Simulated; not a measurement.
## Si₂C₃: a changed input and its effect

System: Si₂C₃ (P6₃/mmc, 10 atoms in the cell).
Method of the first run: DFT PBE, scalar-relativistic, plane waves, PAW, spin-polarised.

The structure was made by a generator, so it may or may not be a known phase. Text and figures count atoms from 1; the logs count them from 0 in places.

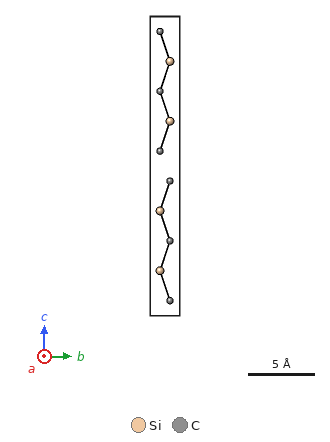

Figure 1. The input geometry (ball-and-stick view of the cell of the calculation, along the a axis). An atom can appear more than once, as a periodic image.

### Input file, the first run
```yaml
crystal:
  lattice:
    - [2.63596702, 0.0, 0.0]
    - [-1.31798351, 2.2828144, 0.0]
    - [0.0, 0.0, 22.87837167]
  atoms:
    - { symbol: Si, position: [0.66666667, 0.33333333, 0.15] }
    - { symbol: Si, position: [0.66666667, 0.33333333, 0.35] }
    - { symbol: Si, position: [0.33333333, 0.66666667, 0.65] }
    - { symbol: Si, position: [0.33333333, 0.66666667, 0.85] }
    - { symbol: C, position: [0.66666667, 0.33333333, 0.75], spin: 1.0 }
    - { symbol: C, position: [0.66666667, 0.33333333, 0.95], spin: 1.0 }
    - { symbol: C, position: [0.66666667, 0.33333333, 0.55], spin: 1.0 }
    - { symbol: C, position: [0.33333333, 0.66666667, 0.05], spin: 1.0 }
    - { symbol: C, position: [0.33333333, 0.66666667, 0.25], spin: 1.0 }
    - { symbol: C, position: [0.33333333, 0.66666667, 0.45], spin: 1.0 }
basis:
  ecutwfc: 420
kpoints:
  mp_grid: { grid: [6, 6, 1] }
hamiltonian:
  xc: pbe
scf:
  occupations: { method: gaussian, width: 0.1 }
  lower_state_search: "off"
output:
  forces: true
  stress: true
  eigenvalues: true
  populations: true
magnetization:
  spin_polarized: true
```

Launched with:
```bash
dft run input.yaml --threads 1 --pin off --max-ram 2560MiB --backend cpu --events-out ev --progress --plain --runs-dir out
```

Hardware: 1 thread of Intel Xeon @ 2.50GHz (Skylake/Cascade Lake), 189 GiB of memory available, shared host.

### Output, shortened to warnings, some set-up lines, iterations and results (the first run)
```
WARN: the starting moments were not kept: the SCF closed with an absolute magnetisation of 5.2e-5 μB, where they sum to 6 μB in size (6 sites). That is at most 0.1 of that sum. Measured as dr2_m measures the in/out step, that magnetisation stands 3.6e-10 eV from none, at or under the dr2_threshold of 1.0e-7 eV: it is no larger than a step whose dr2_m would equal this threshold. The system may …
Basis set: ecut = 420 eV, 2759 PW (Γ), exchange–correlation on 36×36×320 points (8 copies of the dense FFT grid, shifted against one another)
Symmetry: 24 space group operations
k-points: 7 of 36
Initial density: superposition of atomic densities (chi_scale 0.1, normalization cell, long waves kept (reshape's long-wave potential 0.78 eV rms))
[...]
SCF iter   1: F=—  HF=-4018.060533 eV  |F-HF|=—  |Δ(HF+E_count)|=         —  Δρ=5.40e-2 (↑5.40e-2 ↓3.37e-2)  dr2=7.21e1  dr2_m=1.03e0  M=1.377 μB ∫|m|=1.982 μB  β_m=0.30  …
SCF iter   2: F=—  HF=-4016.088826 eV  |F-HF|=—  |Δ(HF+E_count)|=    1.97e0  Δρ=2.81e-2 (↑2.81e-2 ↓1.43e-2)  dr2=1.02e1  dr2_m=3.79e-1  M=1.957 μB ∫|m|=2.126 μB  β_m=0.30  …
SCF iter   3: F=—  HF=-4015.780732 eV  |F-HF|=—  |Δ(HF+E_count)|=   3.08e-1  Δρ=1.76e-2 (↑1.76e-2 ↓1.41e-2)  dr2=9.11e-1  dr2_m=2.37e-1  M=1.709 μB ∫|m|=1.878 μB  β_m=0.30  …
SCF iter   4: F=—  HF=-4015.768017 eV  |F-HF|=—  |Δ(HF+E_count)|=   1.27e-2  Δρ=1.25e-2 (↑9.49e-3 ↓1.25e-2)  dr2=2.35e-1  dr2_m=1.40e-1  M=1.602 μB ∫|m|=1.720 μB  β_m=0.30  …
SCF iter   5: F=—  HF=-4015.826228 eV  |F-HF|=—  |Δ(HF+E_count)|=   5.82e-2  Δρ=1.00e-2 (↑8.96e-3 ↓1.00e-2)  dr2=1.05e-1  dr2_m=1.06e-1  M=1.347 μB ∫|m|=1.475 μB  β_m=0.30  …
[... 11 lines ...]
SCF iter  17: F=-4015.997614 eV  HF=-4015.997614 eV  |F-HF|=3.12e-9  |Δ(HF+E_count)|=   3.32e-7  Δρ=4.95e-6 (↑4.95e-6 ↓4.06e-6)  dr2=1.86e-8  dr2_m=2.52e-8  M=0.000 μB …
SCF iter  18: F=-4015.997614 eV  HF=-4015.997614 eV  |F-HF|=4.36e-8  |Δ(HF+E_count)|=   5.63e-8  Δρ=2.32e-6 (↑8.80e-7 ↓2.32e-6)  dr2=4.78e-8  dr2_m=2.89e-9  M=0.000 μB …
SCF iter  19: F=-4015.997614 eV  HF=-4015.997614 eV  |F-HF|=1.85e-8  |Δ(HF+E_count)|=   5.78e-9  Δρ=1.23e-6 (↑2.14e-7 ↓1.23e-6)  dr2=1.95e-8  dr2_m=5.08e-10  M=0.000 μB …
SCF iter  20: F=-4015.997614 eV  HF=-4015.997614 eV  |F-HF|=4.07e-10  |Δ(HF+E_count)|=  7.98e-10  Δρ=2.57e-7 (↑2.57e-7 ↓1.03e-7)  dr2=4.58e-10  dr2_m=3.78e-11  M=0.000 μB …
SCF 1 converged in 20 iterations: F = -4015.997614 eV  dr2 = 4.58e-10
SCF converged after 20 iterations
Magnetization: 0.0000 μB (20.0000 up, 20.0000 down)
Absolute magnetization: 0.0001 μB (∫|ρ↑−ρ↓|, with the PAW one-centre terms)
Spin contamination: 0.0000 ħ² per cell (⟨S²⟩ above its minimum at these occupations)
Per-site moments (μB) at R_I (Å): [(7.021249498951424e-7, 1.087336395069356), (7.021249498905863e-7, 1.087336395069356), (7.021249498822966e-7, 1.087336395069356), (7.021249498829278e-7, 1.087336395069356), (1.6940224864272883e-5, 1.087336395069356), (1.187462624607171e-6, 1.087336395069356), …
Free energy (F): -4015.997614 eV
Harris-Foulkes:  -4015.997614 eV  (|F-HF|=4.07e-10)
Internal energy: -4015.954487 eV  (E = F + TS)
E sigma→0 (E₀):  -4015.976050 eV
Entropy (-TS):   -0.043127 eV (-4.313 meV/atom)
Fermi energy:    6.173966 eV
--- Per-component energies (eV) ---
  E_band       = 35.669841
  E_kinetic    = 580.633204
  E_local      = -460.331528  (includes V_loc(G=0)·N_el)
  E_nonlocal   = 271.569529
  E_hartree    = 89.513433
  E_xc         = -480.662103
  E_vxc        = -505.979253  (∫ρ·V_xc dr)
  E_paw        = -2629.218002  (= ΣΔE_a)
  E_vpaw       = -29.248997  (= ΣTr[D̂ρ^β])
  E_aug_tail   = 0.000030  (compensation charges beyond the density's cutoff)
  E_ewald      = -1387.459050
  E_smearing   = -0.043127  (= −TS)
  E_closure    = 0.000000  (closes the sum)
  Σ components = -4015.997614   (vs F -4015.997614, Δ=0.00e0)
--- Forces (eV/Å), atoms counted from 1 ---
  atom   1  Si     0.00000000     0.00000000     0.24237602
  atom   2  Si    -0.00000000     0.00000000    -0.24237602
  atom   3  Si    -0.00000000    -0.00000000     0.24237602
  atom   4  Si     0.00000000    -0.00000000    -0.24237602
  atom   5  C     -0.00000000     0.00000000     0.00000000
  atom   6  C      0.00000000     0.00000000     0.19585984
  atom   7  C      0.00000000     0.00000000    -0.19585984
  atom   8  C      0.00000000    -0.00000000    -0.19585984
  atom   9  C     -0.00000000    -0.00000000    -0.00000000
  atom  10  C      0.00000000    -0.00000000     0.19585984
  max |Σ_I F_I| component: 1.11e-16 eV/Å
--- Stress (GPa, compression-positive) ---
      -17.693554       0.000000       0.000000
       -0.000000     -17.693554      -0.000000
        0.000000      -0.000000     -23.629454
  P = ⅓ Tr σ = -19.6722 GPa (-196.722 kbar)
--- Löwdin populations: 10 sites ---
  site symbol       q [e]    m [muB]
     0     Si      3.6051     0.0000
     1     Si      3.6051     0.0000
     2     Si      3.6051     0.0000
     3     Si      3.6051     0.0000
     4      C      4.3094     0.0000
[...]
```

The input of the second run differs as follows (lines with − go, lines with + come):
```diff
-    - [2.63596702, 0.0, 0.0]
-    - [-1.31798351, 2.2828144, 0.0]
-    - [0.0, 0.0, 22.87837167]
+    - [2.6170719925, 0.0, 0.0]
+    - [-1.3085359963, 2.2664508291, 0.0]
+    - [0.0, 0.0, 22.8676493775]
-    - { symbol: Si, position: [0.66666667, 0.33333333, 0.15] }
-    - { symbol: Si, position: [0.66666667, 0.33333333, 0.35] }
-    - { symbol: Si, position: [0.33333333, 0.66666667, 0.65] }
-    - { symbol: Si, position: [0.33333333, 0.66666667, 0.85] }
-    - { symbol: C, position: [0.66666667, 0.33333333, 0.75], spin: 1.0 }
-    - { symbol: C, position: [0.66666667, 0.33333333, 0.95], spin: 1.0 }
-    - { symbol: C, position: [0.66666667, 0.33333333, 0.55], spin: 1.0 }
-    - { symbol: C, position: [0.33333333, 0.66666667, 0.05], spin: 1.0 }
-    - { symbol: C, position: [0.33333333, 0.66666667, 0.25], spin: 1.0 }
-    - { symbol: C, position: [0.33333333, 0.66666667, 0.45], spin: 1.0 }
+    - { symbol: Si, position: [0.6666666667, 0.3333333333, 0.195454248] }
+    - { symbol: Si, position: [0.6666666667, 0.3333333333, 0.304545752] }
+    - { symbol: Si, position: [0.3333333333, 0.6666666667, 0.695454248] }
+    - { symbol: Si, position: [0.3333333333, 0.6666666667, 0.804545752] }
+    - { symbol: C, position: [0.6666666667, 0.3333333333, 0.75], spin: 1.0 }
+    - { symbol: C, position: [0.6666666667, 0.3333333333, 0.9999835494], spin: 1.0 }
+    - { symbol: C, position: [0.6666666667, 0.3333333333, 0.5000164506], spin: 1.0 }
+    - { symbol: C, position: [0.3333333333, 0.6666666667, 1.64506e-05], spin: 1.0 }
+    - { symbol: C, position: [0.3333333333, 0.6666666667, 0.25], spin: 1.0 }
+    - { symbol: C, position: [0.3333333333, 0.6666666667, 0.4999835494], spin: 1.0 }
```

Predict how the results change.

With the same functional and potentials, the second run lies 2585.1 meV per atom lower. The net moment of the cell goes from 0.00 to 0.09 μB. The pressure goes from −19.67 to 0.09 GPa. The largest force goes from 0.242 to 0.014 eV/Å. The volume per atom goes from 13.77 to 13.56 Å³. The SCF takes 27 iterations against 20. The plane waves at Γ go from 2759 to 2711. On the same kind of shared host the second run took about 1.5 times as long.

### Output, shortened to warnings, some set-up lines, iterations and results (the second run)
```
Basis set: ecut = 420 eV, 2711 PW (Γ), exchange–correlation on 36×36×320 points (8 copies of the dense FFT grid, shifted against one another)
Symmetry: 24 space group operations
k-points: 7 of 36
[...]
SCF iter   1: F=—  HF=-4046.199392 eV  |F-HF|=—  |Δ(HF+E_count)|=         —  Δρ=7.91e-2 (↑4.78e-2 ↓7.91e-2)  dr2=2.87e1  dr2_m=2.33e0  M=0.111 μB ∫|m|=0.575 μB  β_m=0.30  …
SCF iter   2: F=—  HF=-4044.368521 eV  |F-HF|=—  |Δ(HF+E_count)|=    1.83e0  Δρ=4.41e-2 (↑3.53e-2 ↓4.41e-2)  dr2=4.13e1  dr2_m=7.80e-1  M=1.041 μB ∫|m|=1.203 μB  β_m=0.30  …
SCF iter   3: F=—  HF=-4042.611521 eV  |F-HF|=—  |Δ(HF+E_count)|=    1.76e0  Δρ=3.41e-2 (↑2.68e-2 ↓3.41e-2)  dr2=8.31e0  dr2_m=6.51e-1  M=0.213 μB ∫|m|=0.476 μB  β_m=0.30  …
SCF iter   4: F=—  HF=-4041.708264 eV  |F-HF|=—  |Δ(HF+E_count)|=   9.03e-1  Δρ=1.99e-2 (↑1.98e-2 ↓1.99e-2)  dr2=1.09e0  dr2_m=3.64e-1  M=0.111 μB ∫|m|=0.324 μB  β_m=0.30  …
SCF iter   5: F=—  HF=-4042.136342 eV  |F-HF|=—  |Δ(HF+E_count)|=   4.28e-1  Δρ=1.43e-2 (↑1.18e-2 ↓1.43e-2)  dr2=2.91e0  dr2_m=1.50e-1  M=0.333 μB ∫|m|=0.430 μB  β_m=0.30  …
[... 18 lines ...]
SCF iter  24: F=-4041.848420 eV  HF=-4041.848420 eV  |F-HF|=4.51e-9  |Δ(HF+E_count)|=   2.39e-7  Δρ=2.23e-6 (↑2.23e-6 ↓2.11e-6)  dr2=1.13e-8  dr2_m=5.43e-9  M=0.092 μB …
SCF iter  25: F=-4041.848420 eV  HF=-4041.848420 eV  |F-HF|=5.07e-10  |Δ(HF+E_count)|=   4.81e-8  Δρ=1.16e-6 (↑9.29e-7 ↓1.16e-6)  dr2=1.04e-9  dr2_m=1.32e-9  M=0.091 μB …
SCF iter  26: F=-4041.848420 eV  HF=-4041.848420 eV  |F-HF|=4.13e-10  |Δ(HF+E_count)|=   1.34e-8  Δρ=5.68e-7 (↑3.68e-7 ↓5.68e-7)  dr2=7.37e-10  dr2_m=2.66e-10  M=0.091 μB …
SCF iter  27: F=-4041.848420 eV  HF=-4041.848420 eV  |F-HF|=2.14e-11  |Δ(HF+E_count)|=   3.24e-9  Δρ=1.24e-7 (↑1.20e-7 ↓1.24e-7)  dr2=2.45e-12  dr2_m=1.84e-11  M=0.090 μB …
SCF 1 converged in 27 iterations: F = -4041.848420 eV  dr2 = 2.45e-12
SCF converged after 27 iterations
Magnetization: 0.0904 μB (20.0452 up, 19.9548 down)
Absolute magnetization: 0.0935 μB (∫|ρ↑−ρ↓|, with the PAW one-centre terms)
Spin contamination: 0.0000 ħ² per cell (⟨S²⟩ above its minimum at these occupations)
Per-site moments (μB) at R_I (Å): [(3.228041708787584e-5, 0.8082118173525715), (3.228041708788442e-5, 0.8082118173525715), (3.228041708790592e-5, 0.8082118173525715), (3.2280417087882694e-5, 0.8082118173525715), (-2.626363334973998e-6, 0.8082118173525715), (0.009403984562335849, …
Free energy (F): -4041.848420 eV
Harris-Foulkes:  -4041.848420 eV  (|F-HF|=2.14e-11)
Internal energy: -4041.826654 eV  (E = F + TS)
E sigma→0 (E₀):  -4041.837537 eV
Entropy (-TS):   -0.021766 eV (-2.177 meV/atom)
Fermi energy:    6.032040 eV
--- Per-component energies (eV) ---
  E_band       = -52.077189
  E_kinetic    = 710.639638
  E_local      = -1943.489135  (includes V_loc(G=0)·N_el)
  E_nonlocal   = 261.539629
  E_hartree    = 757.841033
  E_xc         = -513.063767
  E_vxc        = -549.542786  (∫ρ·V_xc dr)
  E_paw        = -2643.778076  (= ΣΔE_a)
  E_vpaw       = -46.906594  (= ΣTr[D̂ρ^β])
  E_aug_tail   = 0.000069  (compensation charges beyond the density's cutoff)
  E_ewald      = -671.516044
  E_smearing   = -0.021766  (= −TS)
  E_closure    = 0.000000  (closes the sum)
  Σ components = -4041.848420   (vs F -4041.848420, Δ=0.00e0)
--- Forces (eV/Å), atoms counted from 1 ---
  atom   1  Si     0.00000000     0.00000000    -0.01283377
  atom   2  Si     0.00000000     0.00000000     0.01283377
  atom   3  Si    -0.00000000    -0.00000000    -0.01283377
  atom   4  Si    -0.00000000    -0.00000000     0.01283377
  atom   5  C      0.00000000     0.00000000     0.00000000
  atom   6  C      0.00000000     0.00000000     0.01361854
  atom   7  C      0.00000000     0.00000000    -0.01361854
  atom   8  C     -0.00000000    -0.00000000    -0.01361854
  atom   9  C     -0.00000000    -0.00000000     0.00000000
  atom  10  C     -0.00000000    -0.00000000     0.01361854
  max |Σ_I F_I| component: 3.70e-16 eV/Å
--- Stress (GPa, compression-positive) ---
        0.059656      -0.000000       0.000000
       -0.000000       0.059656       0.000000
        0.000000       0.000000       0.146264
  P = ⅓ Tr σ = 0.0885 GPa (0.885 kbar)
--- Löwdin populations: 10 sites ---
  site symbol       q [e]    m [muB]
     0     Si      3.3986     0.0001
     1     Si      3.3986     0.0001
     2     Si      3.3986     0.0001
     3     Si      3.3986     0.0001
     4      C      4.9531    -0.0000
[...]
```

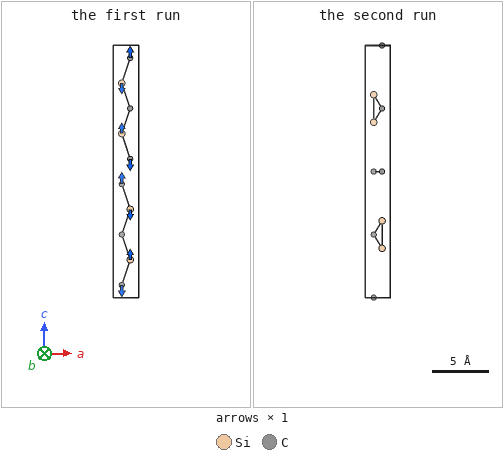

Figure 2. The two input geometries at one scale (ball-and-stick view of the cell of the calculation, along the b axis). The blue arrows on the first give the shifts of the atoms relative to the cell, at true length. The largest moves relative to the cell, 1.14 Å, are those of C atoms. Largest moves by element: C 1.14 Å, Si 1.04 Å. The drawn cell changes as follows: a = b 2.636 → 2.617 Å (−0.7 %), c 22.878 → 22.868 Å (0.0 %); the volume changes by −1.5 %. Among the contacts that change: Si–Si 4.576 → 2.495 Å, C–Si 2.748 → 4.718 Å, C–C 2.748 → 1.511 Å, C–Si 2.748 → 1.959 Å.

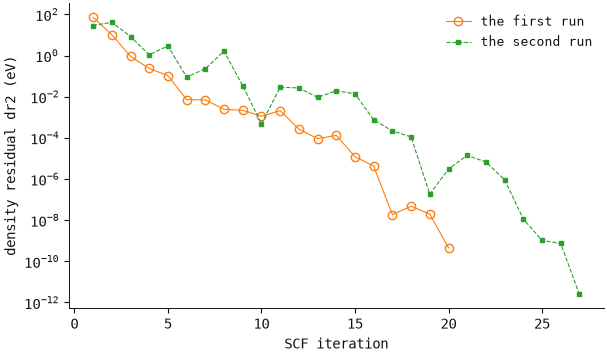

Figure 3. Convergence of the two runs: density residual dr2 against the SCF iteration. The first run takes 20 iterations in all, and the second run takes 27.

### The two runs side by side

| quantity | the first run | the second run |
| --- | --- | --- |
| outcome | converged | converged |
| free energy per atom (eV) | −401.5998 | −404.1848 |
| energy per atom, smearing taken to zero (eV) | −401.5976 | −404.1838 |
| gap on the mesh (eV) | 0.00 | 0.00 |
| net moment of the cell (μB) | 0.00 | 0.09 |
| absolute moment of the cell (μB) | 0.00 | 0.09 |
| pressure (GPa) | −19.67 | 0.09 |
| volume per atom (Å³) | 13.77 | 13.56 |
| largest force (eV/Å) | 0.242 | 0.014 |
| SCF iterations | 20 | 27 |
| irreducible k-points | 7 | 7 |
| plane waves at Γ | 2759 | 2711 |
| wall time (shared host) | 15 s | 23 s |

For the first run: Warnings: starting moments were lost or changed. The cell is under a tension of 19.7 GPa at this level, so it is not at its volume of zero pressure.
